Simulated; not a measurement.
# Geometry relaxation, with input and output: MoS₂ (part 1 of 2)

MoS₂ (6 atoms in the cell), computed with DFT PBE, scalar-relativistic, plane waves, PAW, spin-polarised.

The structure was made by swapping elements on the sites of another compound; it need not be a known phase. It belongs to a series of runs on one base structure; here: ZrSi2 type (Cmcm, No. 63).

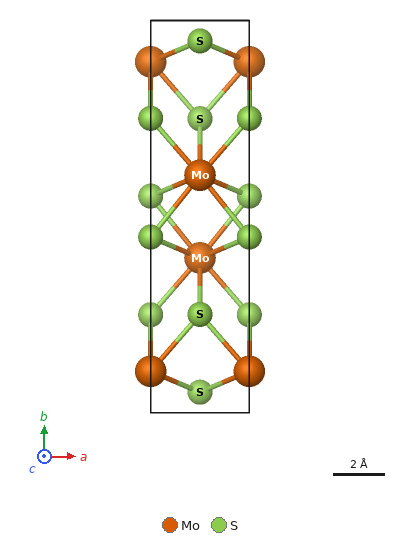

**Figure 1.** The structure as given in the input (ball-and-stick view of the cell 2 times as large as that of the calculation, set on its symmetry axes, along the c axis).

### Summary

```tsv
quantity	value
outcome	converged
space group (tolerance 0.01 Å)	Cmcm (63)
electrons treated	52
free energy	−13519.6459 eV
Fermi energy	11.380 eV
gap on the k-point mesh	none (metallic)
net moment of the cell	0.00 μB
integrated absolute moment	0.00 μB
pressure	0.05 GPa
final volume	108.25 Å³
largest force (length of the vector) at the end	0.010 eV/Å
final cell	a = 8.587 Å, b = 8.587 Å, c = 3.967 Å, α = 90.00°, β = 90.00°, γ = 158.28°
hardware	1 thread of Intel Xeon @ 2.50GHz (Skylake/Cascade Lake), 16 GiB of memory available, shared host
wall time	2.6 min
peak memory	0.53 GiB
```

### Notes

Warnings of the run: starting moments were lost or changed.

### Input
```yaml
crystal:
  lattice:
    - [1.9405500435, -7.7155976502, 0.0]
    - [1.9405500435, 7.7155976502, 0.0]
    - [0.0, 0.0, 3.8454936643]
  atoms:
    - { symbol: Mo, position: [0.8946, 0.1054, 0.75], spin: 2.68 }
    - { symbol: Mo, position: [0.1054, 0.8946, 0.25], spin: 2.68 }
    - { symbol: S, position: [0.5522, 0.4478, 0.75], spin: -0.13 }
    - { symbol: S, position: [0.4478, 0.5522, 0.25], spin: -0.13 }
    - { symbol: S, position: [0.2496, 0.7504, 0.75], spin: -0.12 }
    - { symbol: S, position: [0.7504, 0.2496, 0.25], spin: -0.12 }
basis:
  ecutwfc: 420
kpoints:
  mp_grid: { grid: [4, 4, 4] }
hamiltonian:
  xc: pbe
scf:
  occupations: { method: gaussian, width: 0.1 }
  lower_state_search: "off"
output:
  forces: true
  stress: true
  eigenvalues: true
  populations: true
magnetization:
  spin_polarized: true
relax:
  adjacent_minimum: "off"
  f_tol: 0.04
  max_steps: 70
  cell: { stress_tol: 0.4 }
```

Launch command:
```bash
dft run input.yaml --threads 1 --pin off --max-ram 2560MiB --backend cpu --events-out ev --progress --plain --runs-dir out
```

### Log
```
basis.fft_grid_basis auto: the FFT boxes are laid along the combinations [[1, 1, 0], [0, 1, 0], [0, 0, 1]] of the cell's own vectors, 3.881, 7.956 and 3.845 Å long. The dense box has 27×54×27 points. Along the cell's own vectors, as sized, it would have 54×54×27, 2.00 times as many. Of the 8 symmetry operations that the crystal satisfies within crystal.symmetry.tolerance (time reversal apart; of a slab, those that keep its plane) the dense box along the cell's own vectors carries 8, and the one as laid loses 4 of those. basis.fft_grid_basis: typed keeps the cell's own vectors: state it where this run's energies or levels are differenced outside the engine with another run's, or held beside a run that keeps those vectors.
Engine: dft, x86_64-unknown-linux-gnu
Pseudopotentials: kind: paw
Pseudopotential: Mo, paw, valence charge 14, recommended cutoff 420 eV (normal), Mo.paw
Pseudopotential: S, paw, valence charge 6, recommended cutoff 420 eV (normal), S.paw
Functional definition: PBE
  parameter kappa = 0.804
  parameter beta = 0.06672455060314922
  exchange = pbe_x(kappa = kappa, mu = beta*pi^2/3)
  correlation = pbe_c(beta = beta)
Crystal: 6 atoms, lattice volume = 115.153 Å³
Basis set: ecut = 420 eV, 2283 PW (Γ), FFT grids on a1+a2, a2, a3, exchange–correlation on 54×108×54 points (8 copies of the dense FFT grid, shifted against one another)
Bands: 35, of which v1, the nominal top of the filled ones, is band 26 counted from 1 (25 counted from 0)
Symmetry: 8 space group operations
Space group: Cmcm (ITA 63), of the structure as read, at distance tolerance 4.9e-5 Å
Magnetic group: BNS 63.457 (UNI 555), of the structure as read, at distance tolerance 4.9e-5 Å
k-points: 21 of 64
Non-local potential: Mo, projectors of the file, l = 0: 3, l = 1: 2, l = 2: 2, l = 3: 1
Non-local potential: S, projectors of the file, l = 0: 2, l = 1: 2, l = 2: 2
PAW form: soft (Blöchl's): semilocal exchange-correlation on the pseudo side does not see the compensation charge
PAW one-centre angular grid: Mo, 590 points (default); XC on 64 Gauss nodes
PAW one-centre angular grid: S, 110 points (default); XC on 64 Gauss nodes
Initial density: superposition of atomic densities (chi_scale 0.1, normalization cell)
Starting moments: Σ|m| = 5.86 μB on 6 of 6 sites
Initial wavefunctions: pseudopotential atomic-orbital guess
Functional: x = pbe(κ = 0.804, μ = 0.2195149727645171), c = pbe(β = 0.06672455060314922)
SCF iter   1: F=—  HF=-13517.574983 eV  |F-HF|=—  |Δ(HF+E_count)|=         —  Δρ=7.99e-2 (↑7.99e-2 ↓3.67e-2)  dr2=2.46e1  dr2_m=1.88e0  M=3.869 μB ∫|m|=4.221 μB  β_m=0.30  ethr=3.10e-3  ⟨swp⟩=5.7  Hψ=5600  notcnv=0
preconditioner: auto → Kerker (q_TF=auto, 2.390 Å⁻¹)  [metal: Δε(μ)=0.018 eV  Ē_g=7.610 eV  σ=0.100 eV  W_gap=0.10  n_scr=30 (ndim 8)  ℏωp=20.8 eV  f_vac=0.000  D(μ)=7.55/eV (n_scr^D=74)]
spin=Collinear: Kerker preconditioning applied to the charge; magnetization (m = ρ↑ − ρ↓) channel mixes plain (no charge-response kernel on spin).
SCF iter   2: F=—  HF=-13514.905386 eV  |F-HF|=—  |Δ(HF+E_count)|=    2.67e0  Δρ=2.54e-2 (↑2.54e-2 ↓2.48e-2)  dr2=1.28e0  dr2_m=4.90e-1  M=4.594 μB ∫|m|=5.122 μB  β_m=0.30  ethr=3.10e-3  ⟨swp⟩=2.8  Hψ=3136  notcnv=0  defer=42
SCF iter   3: F=—  HF=-13514.875583 eV  |F-HF|=—  |Δ(HF+E_count)|=   2.98e-2  Δρ=1.88e-2 (↑1.31e-2 ↓1.88e-2)  dr2=2.67e-1  dr2_m=2.17e-1  M=4.776 μB ∫|m|=5.348 μB  β_m=0.30  ethr=2.46e-3  ⟨swp⟩=1.5  Hψ=1844  notcnv=0  defer=41
SCF iter   4: F=—  HF=-13514.921074 eV  |F-HF|=—  |Δ(HF+E_count)|=   4.55e-2  Δρ=1.18e-2 (↑9.94e-3 ↓1.18e-2)  dr2=5.95e-2  dr2_m=1.16e-1  M=4.811 μB ∫|m|=5.483 μB  β_m=1.00  ethr=5.14e-4  ⟨swp⟩=2.6  Hψ=2337  notcnv=0  defer=47
SCF iter   5: F=—  HF=-13515.059906 eV  |F-HF|=—  |Δ(HF+E_count)|=   1.39e-1  Δρ=6.56e-3 (↑6.56e-3 ↓3.06e-3)  dr2=4.32e-2  dr2_m=2.19e-2  M=5.157 μB ∫|m|=5.952 μB  β_m=1.00  ethr=1.14e-4  ⟨swp⟩=2.0  Hψ=2977  notcnv=0  defer=45
SCF iter   6: F=—  HF=-13515.068491 eV  |F-HF|=—  |Δ(HF+E_count)|=   8.58e-3  Δρ=2.90e-3 (↑2.90e-3 ↓2.39e-3)  dr2=5.43e-3  dr2_m=6.22e-3  M=5.338 μB ∫|m|=6.199 μB  β_m=1.00  ethr=8.31e-5  ⟨swp⟩=1.6  Hψ=1943  notcnv=0  defer=45
SCF iter   7: F=—  HF=-13515.072236 eV  |F-HF|=—  |Δ(HF+E_count)|=   3.74e-3  Δρ=2.22e-3 (↑2.22e-3 ↓1.54e-3)  dr2=6.12e-3  dr2_m=2.39e-3  M=5.448 μB ∫|m|=6.348 μB  β_m=1.00  ethr=1.04e-5  ⟨swp⟩=2.1  Hψ=2030  notcnv=0  defer=44
SCF iter   8: F=—  HF=-13515.074404 eV  |F-HF|=—  |Δ(HF+E_count)|=   2.17e-3  Δρ=2.08e-3 (↑2.08e-3 ↓1.32e-3)  dr2=9.24e-3  dr2_m=1.07e-3  M=5.517 μB ∫|m|=6.433 μB  β_m=0.30  ethr=1.04e-5  ⟨swp⟩=1.5  Hψ=1505  notcnv=0  defer=44
Mixer restart at iter 8: flushing history
spin-set hold released at iteration 8 (site moments contracting): the magnetisation degrees of freedom join the quasi-Newton model from the next iteration; the mixer history was flushed
SCF iter   9: F=—  HF=-13515.074393 eV  |F-HF|=—  |Δ(HF+E_count)|=   1.08e-5  Δρ=1.38e-3 (↑1.38e-3 ↓1.07e-3)  dr2=4.44e-3  dr2_m=5.73e-4  M=5.518 μB ∫|m|=6.443 μB  β_m=0.63  ethr=1.04e-5  ⟨swp⟩=1.0  Hψ=1443  notcnv=0  defer=44
SCF iter  10: F=—  HF=-13515.075192 eV  |F-HF|=—  |Δ(HF+E_count)|=   7.99e-4  Δρ=8.61e-4 (↑8.61e-4 ↓3.77e-4)  dr2=1.77e-3  dr2_m=2.38e-4  M=5.549 μB ∫|m|=6.490 μB  β_m=0.61  ethr=8.54e-6  ⟨swp⟩=2.5  Hψ=2365  notcnv=0  defer=44
SCF iter  11: F=—  HF=-13515.075268 eV  |F-HF|=—  |Δ(HF+E_count)|=   7.60e-5  Δρ=2.66e-4 (↑1.93e-4 ↓2.66e-4)  dr2=1.49e-4  dr2_m=3.83e-5  M=5.554 μB ∫|m|=6.505 μB  β_m=0.81  ethr=3.40e-6  ⟨swp⟩=2.3  Hψ=2005  notcnv=0  defer=44
SCF iter  12: F=—  HF=-13515.075379 eV  |F-HF|=—  |Δ(HF+E_count)|=   1.11e-4  Δρ=1.32e-4 (↑1.32e-4 ↓6.32e-5)  dr2=2.88e-5  dr2_m=7.86e-6  M=5.569 μB ∫|m|=6.526 μB  β_m=0.85  ethr=2.86e-7  ⟨swp⟩=2.1  Hψ=2176  notcnv=0  defer=44
SCF iter  13: F=—  HF=-13515.075386 eV  |F-HF|=—  |Δ(HF+E_count)|=   7.41e-6  Δρ=2.70e-5 (↑2.70e-5 ↓2.52e-5)  dr2=1.18e-6  dr2_m=4.79e-7  M=5.574 μB ∫|m|=6.533 μB  β_m=0.93  ethr=5.53e-8  ⟨swp⟩=2.0  Hψ=2216  notcnv=0  defer=44
iter 14 did not close the SCF: its close was put off for a magnetic moment that had not settled (scf_convergence_deferred on its scf_iter line)
SCF iter  14: F=-13515.075387 eV  HF=-13515.075387 eV  |F-HF|=4.37e-8  |Δ(HF+E_count)|=   8.84e-7  Δρ=6.57e-6 (↑6.57e-6 ↓5.68e-6)  dr2=8.57e-8  dr2_m=2.37e-8  M=5.575 μB ∫|m|=6.534 μB  β_m=0.96  ethr=1.92e-10  ⟨swp⟩=7.2  Hψ=6074  notcnv=0
iter 15 did not close the SCF: its close was put off until two iterations running show no level that it waits for move by more than its bar (scf_convergence_deferred on its scf_iter line)
SCF iter  15: F=-13515.075387 eV  HF=-13515.075387 eV  |F-HF|=1.16e-9  |Δ(HF+E_count)|=   8.00e-8  Δρ=1.19e-6 (↑1.19e-6 ↓1.14e-6)  dr2=6.58e-9  dr2_m=5.01e-10  M=5.576 μB ∫|m|=6.534 μB  β_m=0.98  ethr=1.65e-10  ⟨swp⟩=2.0  Hψ=4577  notcnv=0
SCF iter  16: F=-13515.075387 eV  HF=-13515.075387 eV  |F-HF|=2.18e-11  |Δ(HF+E_count)|=   4.02e-9  Δρ=2.25e-7 (↑2.25e-7 ↓2.21e-7)  dr2=3.13e-10  dr2_m=1.15e-11  M=5.576 μB ∫|m|=6.534 μB  ethr=1.27e-11  ⟨swp⟩=1.1  Hψ=3795  notcnv=0
SCF 1 converged in 16 iterations: F = -13515.075387 eV  dr2 = 3.13e-10
  greatest PAW one-centre occupation: 0.998 electrons in one spin orbital (limit 2), on the Mo atom at site 1 (counted from 0), in its partial waves of l = 0
relax step   1: F+E_penalty+E_count = -13515.07538700 eV  Δ(F+E_penalty+E_count) = +0.000e0 eV  max|allowed force component| = 2.186e0 eV/Å  Δτ_max = 0.0000 Å  P = -9.797 GPa  Ω = 115.153 Å³  (16 SCF iters, dr2 threshold 1.00e-7 eV, accepted)
Crystal: 6 atoms, lattice volume = 104.426 Å³
Basis set: ecut = 420 eV, 2051 PW (Γ), FFT grids on a1+a2, a2, a3, exchange–correlation on 54×108×54 points (8 copies of the dense FFT grid, shifted against one another)
Initial density: handed on by an earlier stage of this run
Starting moments: Σ|m| = 5.86 μB on 6 of 6 sites; this step starts from the density that it was given
Initial wavefunctions: those handed on with the density
iter 1 solved again at ethr=6.21e-4 eV; its pass at ethr=3.10e-3 eV (dr2=3.23e-1 eV) is discarded
SCF iter   1: F=—  HF=-13516.584403 eV  |F-HF|=—  |Δ(HF+E_count)|=         —  Δρ=1.86e-2 (↑1.86e-2 ↓1.19e-2)  dr2=3.23e-1  dr2_m=1.90e-1  M=4.756 μB ∫|m|=5.666 μB  β_m=0.30  ethr=6.21e-4  ⟨swp⟩=1.0  Hψ=7620  notcnv=0
preconditioner: auto → Kerker (q_TF=auto, 2.429 Å⁻¹)  [metal: Δε(μ)=0.002 eV  Ē_g=7.523 eV  σ=0.100 eV  W_gap=0.01  n_scr=30 (ndim 8)  ℏωp=21.8 eV  f_vac=0.000  D(μ)=4.98/eV (n_scr^D=44)]
spin=Collinear: Kerker preconditioning applied to the charge; magnetization (m = ρ↑ − ρ↓) channel mixes plain (no charge-response kernel on spin).
SCF iter   2: F=—  HF=-13516.592685 eV  |F-HF|=—  |Δ(HF+E_count)|=   8.28e-3  Δρ=1.12e-2 (↑1.12e-2 ↓9.76e-3)  dr2=3.48e-2  dr2_m=9.58e-2  M=4.738 μB ∫|m|=5.602 μB  β_m=0.48  ethr=6.20e-4  ⟨swp⟩=1.5  Hψ=1699  notcnv=0
SCF iter   3: F=—  HF=-13516.638323 eV  |F-HF|=—  |Δ(HF+E_count)|=   4.56e-2  Δρ=6.35e-3 (↑6.35e-3 ↓4.94e-3)  dr2=1.67e-2  dr2_m=2.78e-2  M=4.561 μB ∫|m|=5.427 μB  β_m=0.65  ethr=6.69e-5  ⟨swp⟩=2.3  Hψ=2284  notcnv=0
SCF iter   4: F=—  HF=-13516.658673 eV  |F-HF|=—  |Δ(HF+E_count)|=   2.04e-2  Δρ=1.77e-3 (↑1.77e-3 ↓1.54e-3)  dr2=1.01e-3  dr2_m=2.44e-3  M=4.367 μB ∫|m|=5.182 μB  β_m=0.83  ethr=3.22e-5  ⟨swp⟩=2.3  Hψ=2394  notcnv=0  defer=1
SCF iter   5: F=—  HF=-13516.662819 eV  |F-HF|=—  |Δ(HF+E_count)|=   4.15e-3  Δρ=8.72e-4 (↑8.05e-4 ↓8.72e-4)  dr2=2.55e-4  dr2_m=6.34e-4  M=4.251 μB ∫|m|=5.033 μB  β_m=0.91  ethr=1.94e-6  ⟨swp⟩=2.0  Hψ=2474  notcnv=0  defer=1
SCF iter   6: F=—  HF=-13516.664591 eV  |F-HF|=—  |Δ(HF+E_count)|=   1.77e-3  Δρ=3.17e-4 (↑3.17e-4 ↓2.91e-4)  dr2=6.08e-5  dr2_m=8.13e-5  M=4.140 μB ∫|m|=4.884 μB  β_m=0.96  ethr=4.90e-7  ⟨swp⟩=2.0  Hψ=2604  notcnv=0  defer=1
SCF iter   7: F=—  HF=-13516.664826 eV  |F-HF|=—  |Δ(HF+E_count)|=   2.35e-4  Δρ=6.38e-5 (↑5.69e-5 ↓6.38e-5)  dr2=1.28e-5  dr2_m=1.85e-6  M=4.085 μB ∫|m|=4.814 μB  β_m=0.98  ethr=1.17e-7  ⟨swp⟩=2.1  Hψ=2633  notcnv=0  defer=1
SCF iter   8: F=—  HF=-13516.664831 eV  |F-HF|=—  |Δ(HF+E_count)|=   5.10e-6  Δρ=1.77e-5 (↑1.77e-5 ↓1.41e-5)  dr2=9.77e-7  dr2_m=9.23e-8  M=4.078 μB ∫|m|=4.805 μB  β_m=0.99  ethr=2.46e-8  ⟨swp⟩=2.1  Hψ=2389  notcnv=0  defer=1
iter 9 did not close the SCF: its close was put off until two iterations running show no level that it waits for move by more than its bar (scf_convergence_deferred on its scf_iter line)
SCF iter   9: F=-13516.664832 eV  HF=-13516.664832 eV  |F-HF|=2.54e-8  |Δ(HF+E_count)|=   3.62e-7  Δρ=4.40e-6 (↑4.03e-6 ↓4.40e-6)  dr2=2.77e-8  dr2_m=1.06e-8  M=4.079 μB ∫|m|=4.806 μB  β_m=0.99  ethr=1.15e-9  ⟨swp⟩=5.7  Hψ=5521  notcnv=0
iter 10 did not close the SCF: its close was put off until two iterations running show no level that it waits for move by more than its bar (scf_convergence_deferred on its scf_iter line)
SCF iter  10: F=-13516.664832 eV  HF=-13516.664832 eV  |F-HF|=1.66e-9  |Δ(HF+E_count)|=   5.12e-8  Δρ=1.54e-6 (↑1.54e-6 ↓1.41e-6)  dr2=1.71e-9  dr2_m=1.61e-9  M=4.078 μB ∫|m|=4.806 μB  β_m=1.00  ethr=5.32e-11  ⟨swp⟩=1.0  Hψ=4138  notcnv=0
SCF iter  11: F=-13516.664832 eV  HF=-13516.664832 eV  |F-HF|=8.17e-10  |Δ(HF+E_count)|=   4.92e-9  Δρ=4.25e-7 (↑4.25e-7 ↓4.05e-7)  dr2=1.01e-9  dr2_m=4.85e-11  M=4.078 μB ∫|m|=4.805 μB  ethr=3.29e-12  ⟨swp⟩=1.0  Hψ=4221  notcnv=0
SCF 2 converged in 11 iterations: F = -13516.664832 eV  dr2 = 1.01e-9
relax step   2: F+E_penalty+E_count = -13516.66483166 eV  Δ(F+E_penalty+E_count) = -1.589e0 eV  max|allowed force component| = 1.557e0 eV/Å  Δτ_max = 0.1369 Å  P = -7.322 GPa  Ω = 104.426 Å³  energy of the carried Pulay correction = +1.052e-3 eV  (11 SCF iters, dr2 threshold 6.00e-7 eV, accepted)
[... from here on the SCF iterations and repeated set-up lines of each step are left out, up to the last step ...]
SCF 3 converged in 18 iterations: F = -13518.201069 eV  dr2 = 2.35e-10
relax step   3: F+E_penalty+E_count = -13518.20106921 eV  Δ(F+E_penalty+E_count) = -1.536e0 eV  max|allowed force component| = 1.758e0 eV/Å  Δτ_max = 0.1954 Å  P = -3.857 GPa  Ω = 96.618 Å³  energy of the carried Pulay correction = +1.886e-3 eV  (18 SCF iters, dr2 threshold 6.00e-7 eV, accepted)
SCF 4 converged in 12 iterations: F = -13518.844809 eV  dr2 = 2.15e-9
relax step   4: F+E_penalty+E_count = -13518.84480935 eV  Δ(F+E_penalty+E_count) = -6.437e-1 eV  max|allowed force component| = 1.353e0 eV/Å  Δτ_max = 0.1953 Å  P = +7.122 GPa  Ω = 92.577 Å³  energy of the carried Pulay correction = +2.341e-3 eV  (12 SCF iters, dr2 threshold 6.00e-7 eV, accepted)
SCF 5 converged in 11 iterations: F = -13519.282463 eV  dr2 = 7.95e-10
relax step   5: F+E_penalty+E_count = -13519.28246287 eV  Δ(F+E_penalty+E_count) = -4.377e-1 eV  max|allowed force component| = 9.388e-1 eV/Å  Δτ_max = 0.0996 Å  P = +3.037 GPa  Ω = 96.456 Å³  energy of the carried Pulay correction = +1.903e-3 eV  (11 SCF iters, dr2 threshold 6.00e-7 eV, accepted)
SCF 6 converged in 11 iterations: F = -13519.498120 eV  dr2 = 2.93e-10
relax step   6: F+E_penalty+E_count = -13519.49812017 eV  Δ(F+E_penalty+E_count) = -2.157e-1 eV  max|allowed force component| = 3.115e-1 eV/Å  Δτ_max = 0.0909 Å  P = +0.056 GPa  Ω = 99.059 Å³  energy of the carried Pulay correction = +1.618e-3 eV  (11 SCF iters, dr2 threshold 6.00e-7 eV, accepted)
SCF 7 converged in 10 iterations: F = -13519.560577 eV  dr2 = 3.90e-10
relax step   7: F+E_penalty+E_count = -13519.56057703 eV  Δ(F+E_penalty+E_count) = -6.246e-2 eV  max|allowed force component| = 2.238e-1 eV/Å  Δτ_max = 0.0727 Å  P = +0.197 GPa  Ω = 100.640 Å³  energy of the carried Pulay correction = +1.449e-3 eV  (10 SCF iters, dr2 threshold 6.00e-7 eV, accepted)
SCF 8 converged in 12 iterations: F = -13519.630800 eV  dr2 = 5.01e-10
relax step   8: F+E_penalty+E_count = -13519.63080007 eV  Δ(F+E_penalty+E_count) = -7.022e-2 eV  max|allowed force component| = 6.354e-2 eV/Å  Δτ_max = 0.1601 Å  P = +1.097 GPa  Ω = 104.488 Å³  energy of the carried Pulay correction = +1.046e-3 eV  (12 SCF iters, dr2 threshold 6.00e-7 eV, accepted)
SCF 9 converged in 11 iterations: F = -13519.641432 eV  dr2 = 5.96e-9
relax step   9: F+E_penalty+E_count = -13519.64143173 eV  Δ(F+E_penalty+E_count) = -1.063e-2 eV  max|allowed force component| = 9.671e-2 eV/Å  Δτ_max = 0.0455 Å  P = +0.987 GPa  Ω = 106.887 Å³  energy of the carried Pulay correction = +8.019e-4 eV  (11 SCF iters, dr2 threshold 6.00e-7 eV, accepted)
SCF 10 converged in 11 iterations: F = -13519.640984 eV  dr2 = 7.87e-9
relax step  10: F+E_penalty+E_count = -13519.64098364 eV  Δ(F+E_penalty+E_count) = +4.481e-4 eV  max|allowed force component| = 1.562e-1 eV/Å  Δτ_max = 0.0335 Å  P = -1.089 GPa  Ω = 110.021 Å³  energy of the carried Pulay correction = +4.910e-4 eV  (11 SCF iters, dr2 threshold 6.00e-7 eV, rejected (line search))
SCF 11 converged in 10 iterations: F = -13519.644901 eV  dr2 = 1.62e-9
relax step  11: F+E_penalty+E_count = -13519.64490083 eV  Δ(F+E_penalty+E_count) = -3.469e-3 eV  max|allowed force component| = 1.027e-2 eV/Å  Δτ_max = 0.0104 Å  P = +0.028 GPa  Ω = 108.249 Å³  energy of the carried Pulay correction = +6.657e-4 eV  (10 SCF iters, accepted)
Basis set: ecut = 420 eV, 2141 PW (Γ), FFT grids on a1+a2, a2, a3, exchange–correlation on 48×120×54 points (8 copies of the dense FFT grid, shifted against one another)
Initial wavefunctions: pseudopotential atomic-orbital guess (no wavefunctions were taken with the density)
iter 1 solved again at ethr=1.38e-6 eV; its pass at ethr=3.10e-3 eV (dr2=7.17e-4 eV) is discarded
SCF iter   1: F=—  HF=-13519.645644 eV  |F-HF|=—  |Δ(HF+E_count)|=         —  Δρ=9.67e-5 (↑9.67e-5 ↓9.67e-5)  dr2=3.46e-6  dr2_m=1.08e-11  M=0.000 μB ∫|m|=0.000 μB  β_m=0.30  ethr=1.38e-6  ⟨swp⟩=3.0  Hψ=10375  notcnv=0
eigensolver tolerance schedule: the retry pair's looser diagonalisation over-reported the residual by 206.28 of it (diagonalisation noise at 0.10 of the residual, at the tolerance the schedule requests for it); recorded, not acted on — ethr = c·dr2/N_el stays at c = 1.0e-1
preconditioner: auto → Kerker (q_TF=auto, 2.414 Å⁻¹)  [metal: Δε(μ)=0.025 eV  Ē_g=8.163 eV  σ=0.100 eV  W_gap=0.14  n_scr=24 (ndim 8)  ℏωp=21.4 eV  f_vac=0.042  D(μ)=6.19/eV (n_scr^D=60)]
spin=Collinear: Kerker preconditioning applied to the charge; magnetization (m = ρ↑ − ρ↓) channel mixes plain (no charge-response kernel on spin).
SCF iter   2: F=—  HF=-13519.645792 eV  |F-HF|=—  |Δ(HF+E_count)|=   1.49e-4  Δρ=6.86e-5 (↑6.86e-5 ↓6.86e-5)  dr2=1.71e-6  dr2_m=6.56e-12  M=0.000 μB ∫|m|=0.000 μB  β_m=0.65  ethr=6.65e-9  ⟨swp⟩=2.1  Hψ=2226  notcnv=0
SCF iter   3: F=—  HF=-13519.645941 eV  |F-HF|=—  |Δ(HF+E_count)|=   1.48e-4  Δρ=3.62e-6 (↑3.62e-6 ↓3.62e-6)  dr2=1.56e-8  dr2_m=3.67e-13  M=0.000 μB ∫|m|=0.000 μB  β_m=0.76  ethr=3.29e-9  ⟨swp⟩=2.0  Hψ=2426  notcnv=0
SCF iter   4: F=-13519.645939 eV  HF=-13519.645939 eV  |F-HF|=9.02e-10  |Δ(HF+E_count)|=   1.85e-6  Δρ=6.36e-7 (↑6.35e-7 ↓6.36e-7)  dr2=1.02e-9  dr2_m=8.00e-14  M=0.000 μB ∫|m|=0.000 μB  ethr=7.38e-12  ⟨swp⟩=7.2  Hψ=6504  notcnv=0
the starting moments were not kept: the SCF closed with an absolute magnetisation of 2.5e-6 μB, where they sum to 5.86 μB in size (6 sites). That is at most 0.1 of that sum. Measured as dr2_m measures the in/out step, that magnetisation stands 6.9e-13 eV from none, at or under the dr2_threshold of 3.8e-9 eV: it is no larger than a step whose dr2_m would equal this threshold.
SCF 12 converged in 4 iterations: F = -13519.645939 eV  dr2 = 1.02e-9
relax step  12: F+E_penalty+E_count = -13519.64593877 eV  Δ(F+E_penalty+E_count) = -1.038e-3 eV  max|allowed force component| = 1.043e-2 eV/Å  Δτ_max = 0.0000 Å  P = +0.051 GPa  Ω = 108.249 Å³  stress off target by 1.38e-1 GPa  SCF on the basis re-selected at this cell (its energy is not comparable with the rows above)  (4 SCF iters)
```
